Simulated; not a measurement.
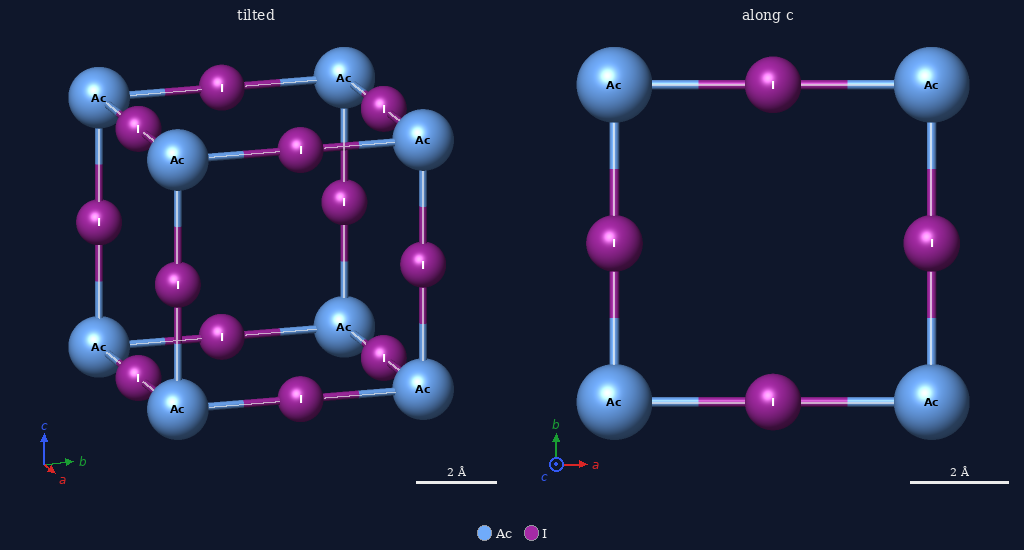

Structure drawing (ball-and-stick), viewed slightly off an axis and along the c axis. One conventional unit cell is framed, with atoms on its boundary repeated.

AcI$_{3}$, ReO₃ type, space group Pm-3m (No. 221), a = 6.510 Å, b = 6.510 Å, c = 6.510 Å, α = 90.00°, β = 90.00°, γ = 90.00°. The initial geometry was a structure type filled with these elements by a generator (whether the compound takes this form wasn't checked). Earlier steps of the study may have refined or changed the cell and positions. It was run through an electronic-structure code as a DFT input.

This one geometry was computed with an electronic-structure code (DFT, plane waves, PAW) at four levels of theory: PBEsol, PBE, LDA and r2SCAN.

How does the band gap change with the level of theory?

Answer. LDA: a gap of 2.88 eV on the k-mesh; PBEsol: a gap of 2.95 eV on the k-mesh; PBE: a gap of 3.03 eV on the k-mesh; r2SCAN: a gap of 3.49 eV on the k-mesh.

Collect the results in a table.

Answer.
| level | cutoff (eV) | k-mesh of the run's cell | gap (eV) | pressure (GPa) |
| --- | --- | --- | --- | --- |
| PBEsol | 600 | 6×6×6 | 2.95 | -0.8 |
| PBE | 600 | 6×6×6 | 3.03 | 0.0 |
| LDA | 600 | 6×6×6 | 2.88 | -1.3 |
| r2SCAN | 600 | 6×6×6 | 3.49 | 0.0 |

Gaps are taken on the k-mesh, the band path or extra points of each run.

Wall time of the runs with 4 atoms in the input: LDA single point, 19 s; PBE single point, 20 s; PBEsol single point, 21 s; r2SCAN single point, 30 s. They ran on 2 threads (processor not recorded). This isn't a like-for-like benchmark. The program was a development build.
